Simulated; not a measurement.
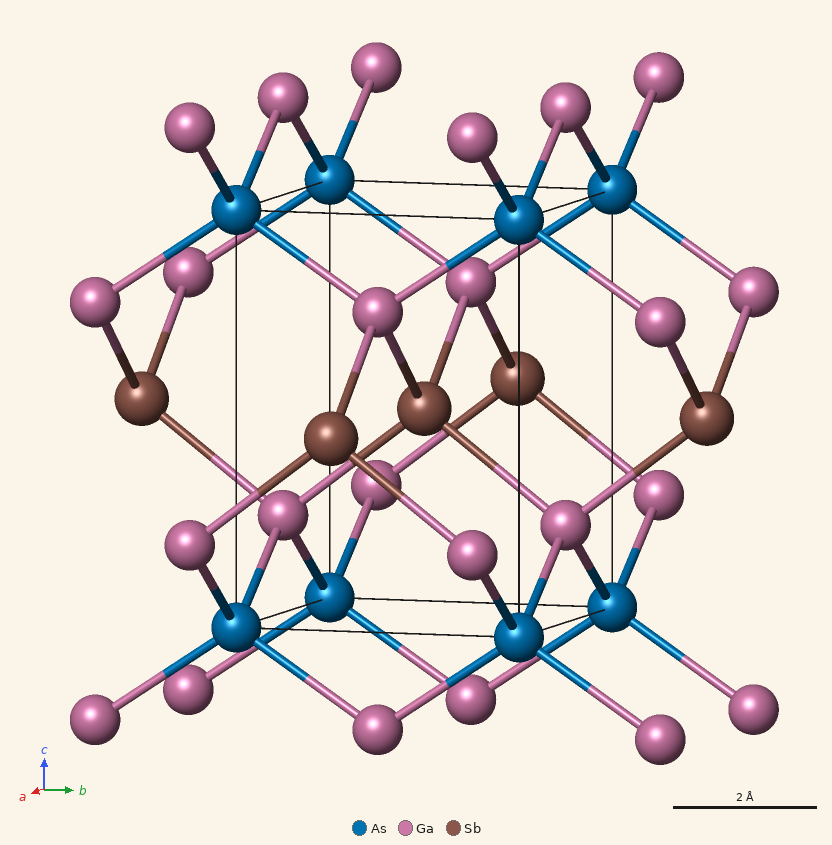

The crystal in a ball-and-stick representation, seen slightly off an axis. The conventional unit cell is drawn as a box. The first bonded neighbours in the surrounding cells are also shown.

Ga2SbAs, space group P-4m2 (No. 115), a = 4.18 Å, b = 4.18 Å, c = 5.90 Å, α = 90.00°, β = 90.00°, γ = 90.00°.

Results below were computed with difference of finished runs, DFT, r2SCAN, plane waves, PAW; the settings were E_cut = 500 eV.

### Predict the gap.

A semiconductor at this level, with a gap of 0.26 eV.

Origin of the cell: a structure type filled with these elements by a generator (whether the compound takes this form wasn't checked). Earlier steps of the study may have refined or changed the cell and positions. It went into a calculation with the program.
